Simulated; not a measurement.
# Wannier-function calculation of InP

InP (F-43m, 2 atoms in the cell), computed with DFT, PBE, plane waves, PAW, no spin polarisation.

The structure was built on a prototype by a generator. The geometry comes from this level: r2SCAN. It belongs to a series of runs on one base structure; here: no frozen window.

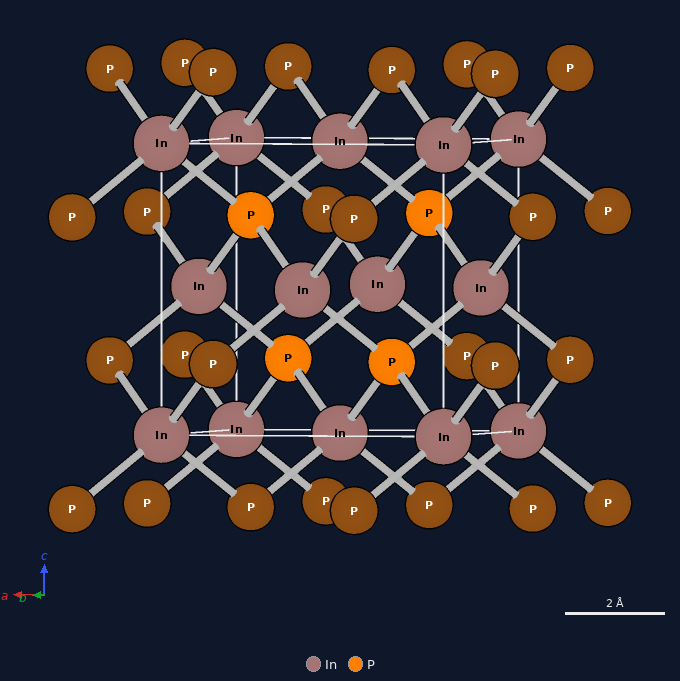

*The structure as given in the input (ball-and-stick view of the cell 4 times as large as that of the calculation, set on its symmetry axes, seen at an oblique angle; neighbours outside the cell are drawn fainter). An atom can appear more than once, as a periodic image.*

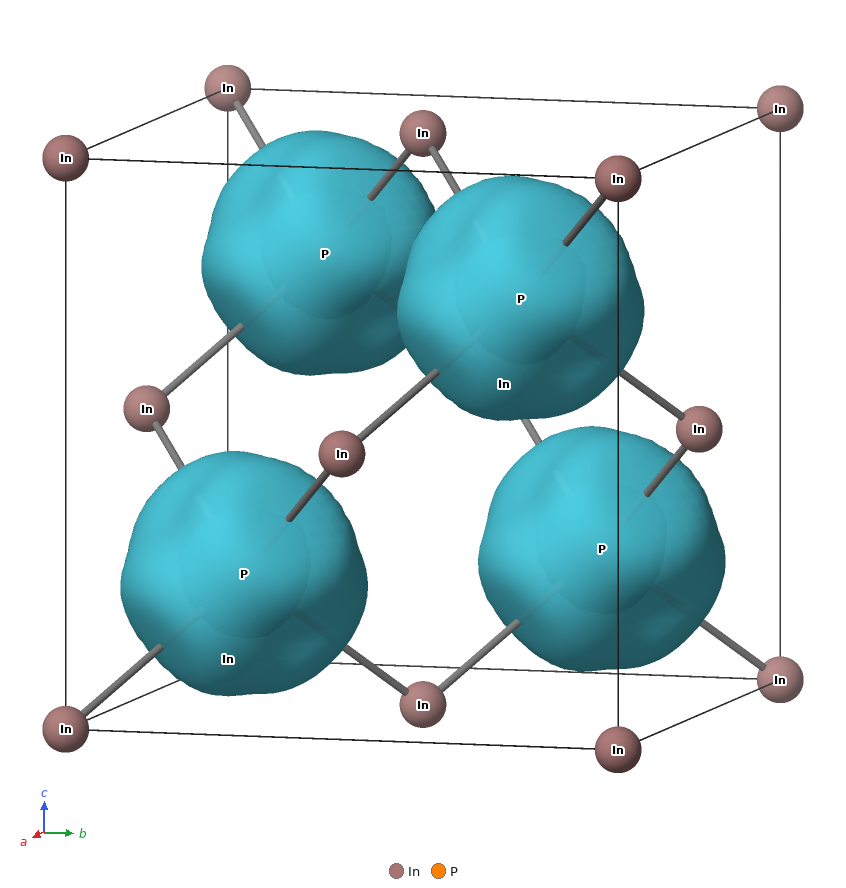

*Isosurface of the ELF at 0.7 (cyan), seen slightly off an axis. Only the valence region is drawn (cores and ρ < 0.01 e/Å³ removed). Sticks mark near contacts. The outline is the cell set on symmetry axes.*

Values along some short contacts: In–P (2.56 Å): the ELF is about 0.55 at the midpoint. The fields are those of the smooth PAW valence density.

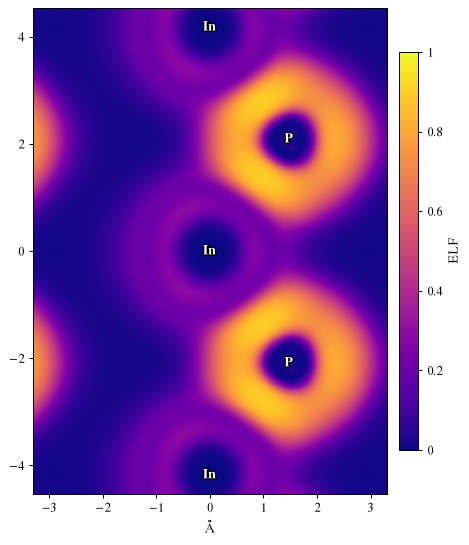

*Electron localisation function on the (101) plane of the conventional cell.*

In–P (2.56 Å): the ELF is about 0.55 at the midpoint.

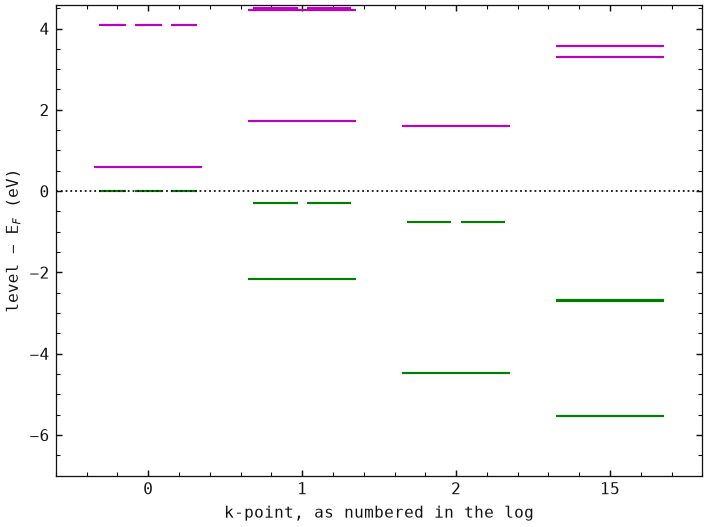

*Kohn–Sham levels near the Fermi level (dotted) at the few k-points that the log prints; levels within 0.02 eV of each other stand side by side.*

Among these points the highest filled and lowest empty levels are 0.58 eV apart, which is the gap on the mesh.

These pictures come from the run below.

Input file:
```yaml
crystal:
  lattice:
    - [0.0, 2.953787637, 2.953787637]
    - [2.953787637, 0.0, 2.953787637]
    - [2.953787637, 2.953787637, 0.0]
  atoms:
    - { symbol: In, position: [0.0, 0.0, 0.0] }
    - { symbol: P, position: [0.25, 0.25, 0.25] }
kpoints:
  mp_grid: { grid: [6, 6, 6] }
  band_path:
    path:
      - [[0.0, 0.0, 0.0], [-0.5, -0.5, -1.58702752069e-33], [-0.375, -0.375, 0.25]]
      - [[-0.375, 1.690291113182e-17, 0.375], [0.0, 0.0, 0.0], [-9.420550808186e-17, 1.181298130025e-17, 0.5], [-0.5, -0.25, 0.25], [-0.5, -0.5, -1.58702752069e-33]]
    npoints: 10
hamiltonian:
  xc: pbe
scf:
  occupations: { method: fixed }
  n_extra_bands: 8
output:
  forces: false
  stress: false
  eigenvalues: true
  wannier:
    kmesh: [6, 6, 6]
    projections:
      - { species: P, l: s, shell: 3 }
      - { species: P, l: p, shell: 3 }
      - { species: In, l: s, shell: 5 }
      - { species: In, l: p, shell: 5 }
    minimise: true
    write_hr: true
    conv_tol: 1.0e-08
    max_iter: 1000
    disentanglement: { window: [-18.01, 16.76] }
  write_density: true
  write_potential: true
  elf: true
  volumetric_format: npy
```

File wannier.win:
```
! dft wannier90 interface
! projections by site (counted from 0) and shell: 1 3S, 1 3P, 0 5S, 0 5P
! states of the run's bands (counted from 1): 6-16
num_bands = 11
num_wann  = 8
num_iter  = 2000
conv_tol = 1e-8
conv_window = 5
dis_win_min = -18.01
dis_win_max = 16.76
dis_num_iter = 10000
guiding_centres = true
write_hr = true

begin unit_cell_cart
Ang
                      0.0              2.953787637              2.953787637
              2.953787637                      0.0              2.953787637
              2.953787637              2.953787637                      0.0
end unit_cell_cart

begin atoms_frac
In                       0.0                      0.0                      0.0
P                       0.25                     0.25                     0.25
end atoms_frac

mp_grid = 6 6 6
```

Launched with:
```bash
dft run input.yaml --threads 4 --pin off --max-ram 3686MiB --backend cpu --events-out ev --progress --plain --runs-dir out
```

Output:
```
scf.n_extra_bands = 8 over 9 filled bands (N_el = 18.0): the run solves 17 bands
Engine: dft, aarch64-unknown-linux-gnu
Pseudopotentials: kind: paw
Pseudopotential: In, paw, valence charge 13, recommended cutoff 420 eV (normal), In.paw
Pseudopotential: P, paw, valence charge 5, recommended cutoff 420 eV (normal), P.paw
Functional definition: PBE
  parameter kappa = 0.804
  parameter beta = 0.06672455060314922
  exchange = pbe_x(kappa = kappa, mu = beta*pi^2/3)
  correlation = pbe_c(beta = beta)
Crystal: 2 atoms, lattice volume = 51.543 Å³
Basis set: ecut = 420 eV, 965 PW (Γ)
Bands: 17, of which v1, the nominal top of the filled ones, is band 9 counted from 1 (8 counted from 0)
Symmetry: 24 space group operations
Space group: F-43m (ITA 216), of the structure as read, at distance tolerance 3.7e-5 Å
k-points: 16 of 216 (time reversal used)
Non-local potential: In, projectors of the file, l = 0: 2, l = 1: 2, l = 2: 2, l = 3: 2
Non-local potential: P, projectors of the file, l = 0: 2, l = 1: 2, l = 2: 2
PAW form: soft (Blöchl's): semilocal exchange-correlation on the pseudo side does not see the compensation charge
PAW one-centre angular grid: In, 590 points (default); XC on 64 Gauss nodes
PAW one-centre angular grid: P, 110 points (default); XC on 64 Gauss nodes
Initial density: superposition of atomic densities (neutral atoms: chi_scale 0, normalization atom), corrected by the library's trained network
Initial wavefunctions: pseudopotential atomic-orbital guess
Functional: x = pbe(κ = 0.804, μ = 0.2195149727645171), c = pbe(β = 0.06672455060314922)
SCF iter   1: F=—  HF=-6353.990800 eV  |F-HF|=—  |Δ(HF+E_count)|=         —  Δρ=1.80e-3  dr2=3.37e-3  ethr=1.77e-3  ⟨swp⟩=5.0  Hψ=1289  notcnv=0  defer=90
preconditioner: auto → none  [insulator: Δε(μ)=0.571 eV  Ē_g=17.559 eV  n_scr=14 (ndim 8)  ℏωp=21.9 eV  f_vac=0.023  ε∞_Penn≈2.6]
SCF iter   2: F=—  HF=-6353.989224 eV  |F-HF|=—  |Δ(HF+E_count)|=   1.58e-3  Δρ=1.24e-3  dr2=7.84e-4  ethr=1.87e-5  ⟨swp⟩=3.0  Hψ=605  notcnv=0  defer=96
SCF iter   3: F=—  HF=-6353.988987 eV  |F-HF|=—  |Δ(HF+E_count)|=   2.37e-4  Δρ=3.96e-4  dr2=7.77e-5  ethr=4.36e-6  ⟨swp⟩=2.1  Hψ=399  notcnv=0  defer=92
SCF iter   4: F=—  HF=-6353.989031 eV  |F-HF|=—  |Δ(HF+E_count)|=   4.44e-5  Δρ=1.72e-4  dr2=1.12e-5  ethr=4.31e-7  ⟨swp⟩=2.0  Hψ=396  notcnv=0  defer=92
SCF iter   5: F=—  HF=-6353.989028 eV  |F-HF|=—  |Δ(HF+E_count)|=   3.27e-6  Δρ=2.80e-5  dr2=8.28e-7  ethr=6.20e-8  ⟨swp⟩=2.0  Hψ=366  notcnv=0  defer=93
SCF iter   6: F=-6353.989029 eV  HF=-6353.989029 eV  |F-HF|=2.94e-10  |Δ(HF+E_count)|=   5.33e-7  Δρ=8.16e-6  dr2=3.16e-8  ethr=5.56e-10  ⟨swp⟩=8.4  Hψ=1806  notcnv=0
SCF 1 converged in 6 iterations: F = -6353.989029 eV  dr2 = 3.16e-8
  greatest PAW one-centre occupation: 0.981 electrons in one spin orbital (limit 2), on the In atom at site 0 (counted from 0), in its partial waves of l = 2
NSCF: frozen V_eff on 62 k-points
NSCF: frozen V_eff on 19 k-points
the Wannier pass solved 19 of the 216 points of its mesh, and has the states at the others by symmetry: states obtained by the crystal's operations at points that were solved too leave a residual of 1.83e-13 eV (read by the count's bands and the next), within 6.67e-6 eV
NSCF: frozen V_eff on 19 k-points
the Wannier pass solved 19 of the 216 points of its mesh, and has the states at the others by symmetry: states obtained by the crystal's operations at points that were solved too leave a residual of 3.33e-13 eV (read by the count's bands and the next), within 6.67e-6 eV
SCF converged after 6 iterations
Free energy (F): -6353.989029 eV
Harris-Foulkes:  -6353.989029 eV  (|F-HF|=2.94e-10)
Internal energy: -6353.989029 eV  (E = F + TS)
E sigma→0 (E₀):  -6353.989029 eV
Fermi energy:    6.704660 eV
--- Per-component energies (eV) ---
  E_band       = -56.419647
  E_kinetic    = 313.072967
  E_local      = -1412.628317  (includes V_loc(G=0)·N_el)
  E_nonlocal   = 401.403334
  E_hartree    = 556.830188
  E_xc         = -276.362678
  E_vxc        = -159.553204  (∫ρ·V_xc dr)
  E_paw        = -4725.220320  (= ΣΔE_a)
  E_vpaw       = -312.369426  (= ΣTr[D̂ρ^β])
  E_aug_tail   = 0.000029  (compensation charges beyond the density's cutoff)
  E_ewald      = -1211.084232
  E_smearing   = -0.000000  (= −TS)
  E_closure    = -0.000000  (closes the sum)
  Σ components = -6353.989029   (vs F -6353.989029, Δ=0.00e0)
--- Band table (eV; the first three rows and the last of 16) ---
  k-point 0: bands = ["-7.4442", "-7.4442", "-7.4442", "-7.3039", "-7.3039", "-4.6528", "6.7047", "6.7047", "6.7047", "7.2882", "10.7894", "10.7894", "10.7894", "15.1782", "16.0757", "16.0757", "17.8409"]
  k-point 1: bands = ["-7.4729", "-7.4327", "-7.4327", "-7.3034", "-7.3034", "-4.3515", "4.5341", "6.4120", "6.4120", "8.4216", "11.1599", "11.2159", "11.2159", "15.2796", "15.2796", "16.1097", "17.5262"]
  k-point 2: bands = ["-7.5266", "-7.4145", "-7.4145", "-7.2975", "-7.2975", "-3.5763", "2.2196", "5.9558", "5.9558", "8.2995", "11.5567", "11.5567", "12.8967", "15.5446", "15.7414", "15.7414", "20.3503"]
  k-point 15: bands = ["-7.5922", "-7.3776", "-7.3550", "-7.3296", "-7.2837", "-2.3248", "1.1600", "3.9917", "4.0213", "9.9927", "10.2788", "13.4228", "13.7245", "16.6429", "17.8094", "18.4996", "18.6007"]
Wannier search: line search 1 of at most 1000: gauge-dependent spread (as the search counts it) 7.4035092 Å², largest recent change 1.9e0 Å² and fall left 8.0e-3 Å² against conv_tol 1.0e-8 Å², 0 stops escaped
```

File rho_z.tsv:
```
# z_ang	rho[e/angstrom^3]
# format = dft-planar-average/11
# lattice	0.000000000	2.953787637	2.953787637
# lattice	2.953787637	0.000000000	2.953787637
# lattice	2.953787637	2.953787637	0.000000000
# sites	2
# site	49	0.000000000	0.000000000	0.000000000
# site	15	1.476893819	1.476893819	1.476893819
0.000000	8.794291e-1
0.139243	8.712874e-1
0.278486	8.033740e-1
0.417729	6.976908e-1
0.556972	5.802570e-1
0.696214	4.721202e-1
0.835457	3.852293e-1
0.974700	3.221223e-1
1.113943	2.787293e-1
1.253186	2.489439e-1
1.392429	2.275861e-1
1.531672	2.102541e-1
1.670915	1.928997e-1
1.810157	1.732183e-1
1.949400	1.517453e-1
2.088643	1.308098e-1
2.227886	1.127088e-1
2.367129	9.876212e-2
2.506372	8.940077e-2
2.645615	8.487770e-2
2.784858	8.592199e-2
2.924101	9.407159e-2
3.063343	1.125891e-1
3.202586	1.477815e-1
3.341829	2.081300e-1
3.481072	3.000506e-1
3.620315	4.228367e-1
3.759558	5.656722e-1
3.898801	7.075301e-1
4.038044	8.207049e-1
```

File v_z.tsv:
```
# z_ang	v_es[eV]	v_tot[eV]
# format = dft-planar-average/11
# xc	pbe
# density_cutoff_ev	1680
# datasets	In=:simpson_from_first_knot:soft	P=:simpson_from_first_knot:soft
# lattice	0.000000000	2.953787637	2.953787637
# lattice	2.953787637	0.000000000	2.953787637
# lattice	2.953787637	2.953787637	0.000000000
# sites	2
# site	49	0.000000000	0.000000000	0.000000000
# site	15	1.476893819	1.476893819	1.476893819
0.000000	-5.857358e-1	-1.240834e1
0.139243	-1.279718e0	-1.333848e1
0.278486	-2.038516e0	-1.417152e1
0.417729	-2.736433e0	-1.479700e1
0.556972	-3.183141e0	-1.505327e1
0.696214	-3.231804e0	-1.481826e1
0.835457	-2.834069e0	-1.406120e1
0.974700	-2.044712e0	-1.286199e1
1.113943	-9.859220e-1	-1.137363e1
1.253186	2.265513e-1	-9.706852e0
1.392429	1.586450e0	-7.862584e0
1.531672	3.138169e0	-5.833722e0
1.670915	4.801540e0	-3.720903e0
1.810157	6.396425e0	-1.691075e0
1.949400	7.725343e0	6.822886e-2
2.088643	8.666741e0	1.422156e0
2.227886	9.235311e0	2.349355e0
2.367129	9.526428e0	2.926444e0
2.506372	9.593059e0	3.186042e0
2.645615	9.449262e0	3.115907e0
2.784858	9.106073e0	2.765496e0
2.924101	8.539230e0	2.113328e0
3.063343	7.672102e0	9.698599e-1
3.202586	6.519686e0	-7.032871e-1
3.341829	5.216437e0	-2.708331e0
3.481072	3.907916e0	-4.816064e0
3.620315	2.700138e0	-6.828765e0
3.759558	1.653304e0	-8.615172e0
3.898801	7.817482e-1	-1.013053e1
4.038044	6.204878e-2	-1.137374e1
```

File wannier.spreads.toml:
```
omega_i_ang2 = 16.482285745158777
omega_d_ang2 = 0.18797868431765902
omega_od_ang2 = 2.764817957663161
omega_total_ang2 = 19.435082387139598
least_projectability = 0.6635438247347919
b_vectors_match_mmn = true
n_iter = 32
converged = true
rejected_fitted_steps = 1
dis_converged = true
dis_n_iter = 123
dis_n_moved = 0

[[wannier]]
r = [1.822093239372204, 1.8220932324848516, 1.822093280358226]
spread = 1.8362312031191674

[[wannier]]
r = [1.8220932542308512, 1.1316943963621031, 1.1316943836725066]
spread = 1.836231206579372

[[wannier]]
r = [1.1316943602688752, 1.1316943828578914, 1.8220932132597947]
spread = 1.8362312110884753

[[wannier]]
r = [1.1316944180085498, 1.8220932625557003, 1.1316943942429696]
spread = 1.8362312497457927

[[wannier]]
r = [-0.548046901700009, -0.5480469031273694, -0.5480469120124591]
spread = 3.0225393671471577

[[wannier]]
r = [-0.5480469084589907, 0.5480469069668364, 0.5480469005445405]
spread = 3.02253937464816

[[wannier]]
r = [0.5480469001322745, -0.5480469074834246, 0.5480469108587038]
spread = 3.022539385836155

[[wannier]]
r = [0.5480469115750655, 0.5480469043692646, -0.5480468988582516]
spread = 3.0225393889751544

[[curvature_check]]
after_line_search = 12
omega_tilde_before_ang2 = 7.371285267790912
krylov_steps = 104
lowest_ritz_value_ang2 = -2.641487933228774
residual_ang2 = 4.148907847892227e-18
settled = true
first_negative_step = 3
curvature_along_ang2 = -1.62017053035223
angle_rad = 1.5707963267948966
omega_tilde_after_ang2 = 4.8506423807689645
outcome = "escaped"

[[curvature_check]]
after_line_search = 32
omega_tilde_before_ang2 = 2.9527966419808203
krylov_steps = 18
lowest_ritz_value_ang2 = 0.6472291094961781
residual_ang2 = 5.4391888867624274e-9
settled = true
outcome = "no-negative-curvature"
```

Results in brief:

```csv
quantity,value
outcome,converged
space group (tolerance 0.01 Å),F-43m (216)
electrons treated,18
free energy,−6353.9890 eV
total spread of the Wannier functions,19.435 Å²
Fermi energy,6.705 eV
gap on the k-point mesh,0.58 eV
hardware,"4 threads of Arm Neoverse V1, 24 GiB of memory available, shared host"
wall time,3.3 s (CPU time 11 s)
peak memory,0.4 GiB
```

Notes:

Settings noted for this run: no frozen window.
